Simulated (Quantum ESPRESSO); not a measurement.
Single-point calculation, with input and output: PtS2 (part 2 of 3)

PtS2 (C2/m, 3 atoms in the cell); Kohn-Sham DFT of a periodic cell, PBEsol, DFT+U, PseudoDojo 0.4 SR PBEsol stringent, spin-polarised (Quantum ESPRESSO 7.5); cutoff 1224.51 eV, 3×3×3 k-mesh, Gaussian smearing of 0.05 eV, collinear spins. The structure was built on a prototype by a generator; it need not be a known phase.

Geometry of the input (Å; fractional positions):
```
3.1165  -1.9105  0.0000
3.1165  1.9105  0.0000
-0.0031  0.0000  4.3949
Pt 0.0000  0.0000  0.0000
S  0.6879  0.6879  0.2889
S  0.3121  0.3121  0.7111
```

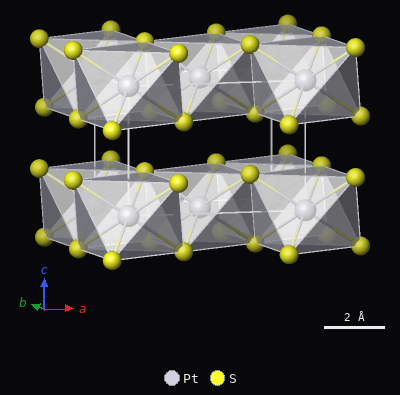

Figure 1. The input geometry (polyhedral view of the cell 2 times as large as that of the calculation, set on its symmetry axes, seen slightly off an axis; polyhedra are completed across the faces of the cell).

### What the program printed, continued
```
     negative rho (up, down):  2.014E-01 2.062E-01

     total energy              =    -303.24827741 Ry
     estimated scf accuracy    <       0.27786645 Ry

     total magnetization       =     4.00 Bohr mag/cell
     absolute magnetization    =     4.00 Bohr mag/cell

     iteration # 22     ecut=    90.00 Ry     beta= 0.30
     Davidson diagonalization with overlap
     c_bands:  1 eigenvalues not converged
     c_bands:  1 eigenvalues not converged
     c_bands:  1 eigenvalues not converged
     c_bands:  1 eigenvalues not converged
     ethr =  9.40E-09,  avg # of iterations = 15.0

     negative rho (up, down):  0.000E+00 8.316E-02

     total energy              =    -303.39774842 Ry
     estimated scf accuracy    <       1.61934863 Ry

     total magnetization       =     4.00 Bohr mag/cell
     absolute magnetization    =     4.37 Bohr mag/cell

     iteration # 23     ecut=    90.00 Ry     beta= 0.30
     Davidson diagonalization with overlap
     c_bands:  1 eigenvalues not converged
     c_bands:  2 eigenvalues not converged
     c_bands:  1 eigenvalues not converged
     c_bands:  1 eigenvalues not converged
     c_bands:  1 eigenvalues not converged
     c_bands:  1 eigenvalues not converged
     c_bands:  1 eigenvalues not converged
     c_bands:  1 eigenvalues not converged
     c_bands:  1 eigenvalues not converged
     ethr =  9.40E-09,  avg # of iterations = 16.7

     negative rho (up, down):  0.000E+00 1.300E-01

     total energy              =    -303.59964731 Ry
     estimated scf accuracy    <       2.40647534 Ry

     total magnetization       =     4.00 Bohr mag/cell
     absolute magnetization    =     4.05 Bohr mag/cell

     iteration # 24     ecut=    90.00 Ry     beta= 0.30
     Davidson diagonalization with overlap
     ethr =  9.40E-09,  avg # of iterations =  7.1

     negative rho (up, down):  0.000E+00 1.259E-03

     total energy              =    -304.33625689 Ry
     estimated scf accuracy    <       2.69669304 Ry

     total magnetization       =     4.00 Bohr mag/cell
     absolute magnetization    =     4.06 Bohr mag/cell

     iteration # 25     ecut=    90.00 Ry     beta= 0.30
     Davidson diagonalization with overlap
     c_bands:  1 eigenvalues not converged
     ethr =  9.40E-09,  avg # of iterations = 10.1

     negative rho (up, down):  0.000E+00 7.402E-04

     total energy              =    -304.16656836 Ry
     estimated scf accuracy    <       0.96357374 Ry

     total magnetization       =     4.00 Bohr mag/cell
     absolute magnetization    =     4.02 Bohr mag/cell

     iteration # 26     ecut=    90.00 Ry     beta= 0.30
     Davidson diagonalization with overlap
     c_bands:  1 eigenvalues not converged
     c_bands:  1 eigenvalues not converged
     ethr =  9.40E-09,  avg # of iterations = 11.9

     negative rho (up, down):  0.000E+00 5.259E-06

     total energy              =    -304.46387306 Ry
     estimated scf accuracy    <       0.31910613 Ry

     total magnetization       =     4.00 Bohr mag/cell
     absolute magnetization    =     4.00 Bohr mag/cell

     iteration # 27     ecut=    90.00 Ry     beta= 0.30
     Davidson diagonalization with overlap
     ethr =  9.40E-09,  avg # of iterations =  7.5

     total energy              =    -304.57785421 Ry
     estimated scf accuracy    <       0.44542330 Ry

     total magnetization       =     4.00 Bohr mag/cell
     absolute magnetization    =     4.01 Bohr mag/cell

     iteration # 28     ecut=    90.00 Ry     beta= 0.30
     Davidson diagonalization with overlap
     ethr =  9.40E-09,  avg # of iterations =  7.7

     negative rho (up, down):  0.000E+00 1.363E-03

     total energy              =    -304.61376308 Ry
     estimated scf accuracy    <       0.19301705 Ry

     total magnetization       =     4.00 Bohr mag/cell
     absolute magnetization    =     4.00 Bohr mag/cell

     iteration # 29     ecut=    90.00 Ry     beta= 0.30
     Davidson diagonalization with overlap
     ethr =  9.40E-09,  avg # of iterations =  9.4

     negative rho (up, down):  0.000E+00 7.736E-04

     total energy              =    -304.66118863 Ry
     estimated scf accuracy    <       0.09274607 Ry

     total magnetization       =     4.00 Bohr mag/cell
     absolute magnetization    =     4.00 Bohr mag/cell

     iteration # 30     ecut=    90.00 Ry     beta= 0.30
     Davidson diagonalization with overlap
     ethr =  9.40E-09,  avg # of iterations =  5.5

     negative rho (up, down):  0.000E+00 1.108E-04

     total energy              =    -304.66125118 Ry
     estimated scf accuracy    <       0.09722261 Ry

     total magnetization       =     4.00 Bohr mag/cell
     absolute magnetization    =     4.00 Bohr mag/cell

     iteration # 31     ecut=    90.00 Ry     beta= 0.30
     Davidson diagonalization with overlap
     ethr =  9.40E-09,  avg # of iterations =  6.4

     total energy              =    -304.66966651 Ry
     estimated scf accuracy    <       0.09395376 Ry

     total magnetization       =     4.00 Bohr mag/cell
     absolute magnetization    =     4.00 Bohr mag/cell

     iteration # 32     ecut=    90.00 Ry     beta= 0.30
     Davidson diagonalization with overlap
     ethr =  9.40E-09,  avg # of iterations =  6.5

     negative rho (up, down):  0.000E+00 1.355E-06

     total energy              =    -304.66848262 Ry
     estimated scf accuracy    <       0.09279194 Ry

     total magnetization       =     4.00 Bohr mag/cell
     absolute magnetization    =     4.00 Bohr mag/cell

     iteration # 33     ecut=    90.00 Ry     beta= 0.30
     Davidson diagonalization with overlap
     ethr =  9.40E-09,  avg # of iterations =  4.9

     total energy              =    -304.67911674 Ry
     estimated scf accuracy    <       0.09828326 Ry

     total magnetization       =     4.00 Bohr mag/cell
     absolute magnetization    =     4.00 Bohr mag/cell

     iteration # 34     ecut=    90.00 Ry     beta= 0.30
     Davidson diagonalization with overlap
     ethr =  9.40E-09,  avg # of iterations =  7.2

     negative rho (up, down):  0.000E+00 2.950E-06

     total energy              =    -304.68145579 Ry
     estimated scf accuracy    <       0.07184955 Ry

     total magnetization       =     4.00 Bohr mag/cell
     absolute magnetization    =     4.00 Bohr mag/cell

     iteration # 35     ecut=    90.00 Ry     beta= 0.30
     Davidson diagonalization with overlap
     ethr =  9.40E-09,  avg # of iterations =  6.0

     negative rho (up, down):  0.000E+00 3.582E-06

     total energy              =    -304.68094020 Ry
     estimated scf accuracy    <       0.07874735 Ry

     total magnetization       =     4.00 Bohr mag/cell
     absolute magnetization    =     4.00 Bohr mag/cell

     iteration # 36     ecut=    90.00 Ry     beta= 0.30
     Davidson diagonalization with overlap
     ethr =  9.40E-09,  avg # of iterations =  5.8

     negative rho (up, down):  0.000E+00 1.234E-04

     total energy              =    -304.68017123 Ry
     estimated scf accuracy    <       0.07441341 Ry

     total magnetization       =     4.00 Bohr mag/cell
     absolute magnetization    =     4.00 Bohr mag/cell

     iteration # 37     ecut=    90.00 Ry     beta= 0.30
     Davidson diagonalization with overlap
     ethr =  9.40E-09,  avg # of iterations =  6.5

     negative rho (up, down):  0.000E+00 5.119E-04

     total energy              =    -304.65475912 Ry
     estimated scf accuracy    <       0.07477606 Ry

     total magnetization       =     4.00 Bohr mag/cell
     absolute magnetization    =     4.00 Bohr mag/cell

     iteration # 38     ecut=    90.00 Ry     beta= 0.30
     Davidson diagonalization with overlap
     ethr =  9.40E-09,  avg # of iterations =  6.4

     negative rho (up, down):  0.000E+00 3.292E-06

     total energy              =    -304.68645729 Ry
     estimated scf accuracy    <       0.10718557 Ry

     total magnetization       =     4.00 Bohr mag/cell
     absolute magnetization    =     4.00 Bohr mag/cell

     iteration # 39     ecut=    90.00 Ry     beta= 0.30
     Davidson diagonalization with overlap
     ethr =  9.40E-09,  avg # of iterations =  5.5

     total energy              =    -304.71180378 Ry
     estimated scf accuracy    <       0.07591416 Ry

     total magnetization       =     4.00 Bohr mag/cell
     absolute magnetization    =     4.00 Bohr mag/cell

     iteration # 40     ecut=    90.00 Ry     beta= 0.30
     Davidson diagonalization with overlap
     ethr =  9.40E-09,  avg # of iterations =  6.0

     total energy              =    -304.70935059 Ry
     estimated scf accuracy    <       0.04990763 Ry

     total magnetization       =     4.00 Bohr mag/cell
     absolute magnetization    =     4.00 Bohr mag/cell

     iteration # 41     ecut=    90.00 Ry     beta= 0.30
     Davidson diagonalization with overlap
     ethr =  9.40E-09,  avg # of iterations =  8.1

     total energy              =    -304.74956588 Ry
     estimated scf accuracy    <       0.02143174 Ry

     total magnetization       =     4.00 Bohr mag/cell
     absolute magnetization    =     4.00 Bohr mag/cell

     iteration # 42     ecut=    90.00 Ry     beta= 0.30
     Davidson diagonalization with overlap
     ethr =  9.40E-09,  avg # of iterations =  5.4

     total energy              =    -304.76522476 Ry
     estimated scf accuracy    <       0.02659698 Ry

     total magnetization       =     4.00 Bohr mag/cell
     absolute magnetization    =     4.00 Bohr mag/cell

     iteration # 43     ecut=    90.00 Ry     beta= 0.30
     Davidson diagonalization with overlap
     ethr =  9.40E-09,  avg # of iterations =  6.3

     total energy              =    -304.77597921 Ry
     estimated scf accuracy    <       0.01806171 Ry

     total magnetization       =     4.00 Bohr mag/cell
     absolute magnetization    =     4.00 Bohr mag/cell

     iteration # 44     ecut=    90.00 Ry     beta= 0.30
     Davidson diagonalization with overlap
     ethr =  9.40E-09,  avg # of iterations =  5.1

     total energy              =    -304.78309810 Ry
     estimated scf accuracy    <       0.01997491 Ry

     total magnetization       =     4.00 Bohr mag/cell
     absolute magnetization    =     4.00 Bohr mag/cell

     iteration # 45     ecut=    90.00 Ry     beta= 0.30
     Davidson diagonalization with overlap
     ethr =  9.40E-09,  avg # of iterations =  6.0

     total energy              =    -304.79045520 Ry
     estimated scf accuracy    <       0.01140809 Ry

     total magnetization       =     4.00 Bohr mag/cell
     absolute magnetization    =     4.00 Bohr mag/cell

     iteration # 46     ecut=    90.00 Ry     beta= 0.30
     Davidson diagonalization with overlap
     ethr =  9.40E-09,  avg # of iterations =  6.5

     total energy              =    -304.79747573 Ry
     estimated scf accuracy    <       0.00805981 Ry

     total magnetization       =     4.00 Bohr mag/cell
     absolute magnetization    =     4.00 Bohr mag/cell

     iteration # 47     ecut=    90.00 Ry     beta= 0.30
     Davidson diagonalization with overlap
     ethr =  9.40E-09,  avg # of iterations =  6.1

     total energy              =    -304.79903265 Ry
     estimated scf accuracy    <       0.00182515 Ry

     total magnetization       =     4.00 Bohr mag/cell
     absolute magnetization    =     4.00 Bohr mag/cell

     iteration # 48     ecut=    90.00 Ry     beta= 0.30
     Davidson diagonalization with overlap
     ethr =  9.40E-09,  avg # of iterations =  4.4

     total energy              =    -304.79990411 Ry
     estimated scf accuracy    <       0.00153960 Ry

     total magnetization       =     4.00 Bohr mag/cell
     absolute magnetization    =     4.00 Bohr mag/cell

     iteration # 49     ecut=    90.00 Ry     beta= 0.30
     Davidson diagonalization with overlap
     ethr =  9.40E-09,  avg # of iterations =  5.0

     total energy              =    -304.80036943 Ry
     estimated scf accuracy    <       0.00028616 Ry

     total magnetization       =     4.00 Bohr mag/cell
     absolute magnetization    =     4.00 Bohr mag/cell

     iteration # 50     ecut=    90.00 Ry     beta= 0.30
     Davidson diagonalization with overlap
     ethr =  9.40E-09,  avg # of iterations =  3.2

     total energy              =    -304.80048400 Ry
     estimated scf accuracy    <       0.00011644 Ry

     total magnetization       =     4.00 Bohr mag/cell
     absolute magnetization    =     4.00 Bohr mag/cell

     iteration # 51     ecut=    90.00 Ry     beta= 0.30
     Davidson diagonalization with overlap
     ethr =  9.40E-09,  avg # of iterations =  3.0

     total energy              =    -304.80052531 Ry
     estimated scf accuracy    <       0.00001389 Ry

     total magnetization       =     4.00 Bohr mag/cell
     absolute magnetization    =     4.00 Bohr mag/cell

     iteration # 52     ecut=    90.00 Ry     beta= 0.30
     Davidson diagonalization with overlap
     ethr =  9.40E-09,  avg # of iterations =  2.0

     total energy              =    -304.80053394 Ry
     estimated scf accuracy    <       0.00000540 Ry

     total magnetization       =     4.00 Bohr mag/cell
     absolute magnetization    =     4.00 Bohr mag/cell

     iteration # 53     ecut=    90.00 Ry     beta= 0.30
     Davidson diagonalization with overlap
     ethr =  9.40E-09,  avg # of iterations =  2.0

     total energy              =    -304.80053738 Ry
     estimated scf accuracy    <       0.00000160 Ry

     total magnetization       =     4.00 Bohr mag/cell
     absolute magnetization    =     4.00 Bohr mag/cell

     iteration # 54     ecut=    90.00 Ry     beta= 0.30
     Davidson diagonalization with overlap
     ethr =  5.35E-09,  avg # of iterations =  1.5

     Magnetic moment per site  (integrated on atomic sphere of radius R)
     atom   1 (R=0.262)  charge= 14.5132  magn=  1.0009
     atom   2 (R=0.262)  charge=  3.7615  magn=  0.9552
     atom   3 (R=0.262)  charge=  3.7615  magn=  0.9552

     End of self-consistent calculation

     =================== HUBBARD OCCUPATIONS ===================
     ------------------------ ATOM    1 ------------------------
     Tr[ns(  1)] (up, down, total) =   4.94569  4.31173  9.25742
     Atomic magnetic moment for atom   1 =   0.63396
     SPIN  1
     eigenvalues:
       0.981  0.989  0.990  0.992  0.993
     eigenvectors (columns):
      -0.093 -0.002 -0.758 -0.001 -0.645
       0.749 -0.002 -0.480  0.000  0.457
      -0.000  0.151 -0.000 -0.989  0.002
       0.656  0.002  0.441 -0.001 -0.612
       0.000  0.989 -0.003  0.151  0.001
     occupation matrix ns (before diag.):
       0.991 -0.000 -0.000  0.002  0.000
      -0.000  0.986  0.000 -0.005  0.000
      -0.000  0.000  0.992  0.000 -0.001
       0.002 -0.005  0.000  0.987 -0.000
       0.000  0.000 -0.001 -0.000  0.989
     SPIN  2
     eigenvalues:
       0.774  0.794  0.892  0.917  0.935
     eigenvectors (columns):
       0.001  0.086 -0.458  0.013  0.885
       0.002  0.785 -0.516  0.007 -0.343
      -0.758  0.001 -0.012 -0.652  0.004
      -0.001  0.613  0.724 -0.010  0.315
       0.652 -0.000 -0.011 -0.758  0.005
     occupation matrix ns (before diag.):
       0.925 -0.020  0.000  0.007 -0.000
      -0.020  0.836 -0.000 -0.052 -0.000
       0.000 -0.000  0.835  0.000  0.070
       0.007 -0.052  0.000  0.859  0.000
      -0.000 -0.000  0.070  0.000  0.856

     Number of occupied Hubbard levels =    9.2574

 ------ SPIN UP ------------

          k = 0.0000 0.0000 0.0000 (  5103 PWs)   bands (ev):

   -86.5997 -40.9719 -40.7980 -40.7180  -4.2626  -0.5307   3.4049   4.0829
     4.1196   6.9126   6.9201   8.9609   9.6668  10.4583  11.0870  11.4033
    12.1600  15.0732  16.1035  17.8517  20.1890  22.7198  23.3580  23.5147
    24.2650

          k = 0.0000 0.0000 0.2773 (  5091 PWs)   bands (ev):

   -86.6006 -40.9720 -40.7980 -40.7184  -3.6387  -1.9677   4.1160   4.3004
     5.1094   6.7665   6.8724   8.6814   8.8930   9.3029   9.8739  12.9595
    13.1887  16.3729  17.8853  18.1177  19.2302  21.1098  21.1561  21.7089
    23.4008

          k = 0.1955 0.3189 0.0001 (  5099 PWs)   bands (ev):

   -86.5999 -40.9771 -40.8037 -40.7175  -3.3447  -1.7969   4.5613   4.5967
     4.8493   6.4746   6.8482   7.4938   8.4252   8.7045   9.3146  12.2103
    13.4137  17.3533  17.9856  19.0736  19.7624  20.5353  21.6619  22.4852
    24.7199

          k = 0.1955 0.3189 0.2774 (  5089 PWs)   bands (ev):

   -86.5999 -40.9772 -40.8037 -40.7179  -3.3706  -1.6160   3.3558   4.3057
     4.6491   6.6016   7.1674   7.8170   9.3737   9.8179  10.8797  11.1347
    11.8282  15.8457  16.6952  19.8456  20.9309  22.2894  23.1350  23.7850
    24.5347

          k = 0.1955 0.3189-0.2771 (  5092 PWs)   bands (ev):

   -86.5999 -40.9771 -40.8037 -40.7180  -2.8134  -2.4573   4.1696   4.5434
     4.7818   6.5731   6.9288   7.7266   8.5957   8.9229   9.2963  12.8067
    13.2937  16.7344  17.6134  19.6188  20.3671  20.4483  21.9532  22.8542
    23.7828

          k = 0.1955-0.3189 0.0001 (  5099 PWs)   bands (ev):

   -86.5999 -40.9771 -40.8038 -40.7175  -3.3446  -1.7969   4.5612   4.5980
     4.8493   6.4739   6.8469   7.4945   8.4248   8.7044   9.3146  12.2100
    13.4137  17.3537  17.9860  19.0735  19.7622  20.5358  21.6616  22.4848
    24.7195

          k = 0.1955-0.3189 0.2774 (  5089 PWs)   bands (ev):

   -86.5999 -40.9772 -40.8038 -40.7179  -3.3705  -1.6161   3.3571   4.3059
     4.6485   6.6003   7.1665   7.8184   9.3732   9.8172  10.8802  11.1352
    11.8278  15.8458  16.6958  19.8457  20.9301  22.2890  23.1355  23.7852
    24.5343

          k = 0.1955-0.3189-0.2771 (  5092 PWs)   bands (ev):

   -86.5999 -40.9771 -40.8038 -40.7179  -2.8135  -2.4571   4.1704   4.5438
     4.7814   6.5722   6.9282   7.7270   8.5958   8.9219   9.2971  12.8072
    13.2929  16.7347  17.6140  19.6184  20.3671  20.4484  21.9531  22.8540
    23.7824

          k = 0.3910-0.0000 0.0003 (  5054 PWs)   bands (ev):
```

The PBEsol+U single point behind this (3 atoms in its input) needed 9 min (wall time) on one thread of Arm Neoverse V1. The host was shared with other jobs.
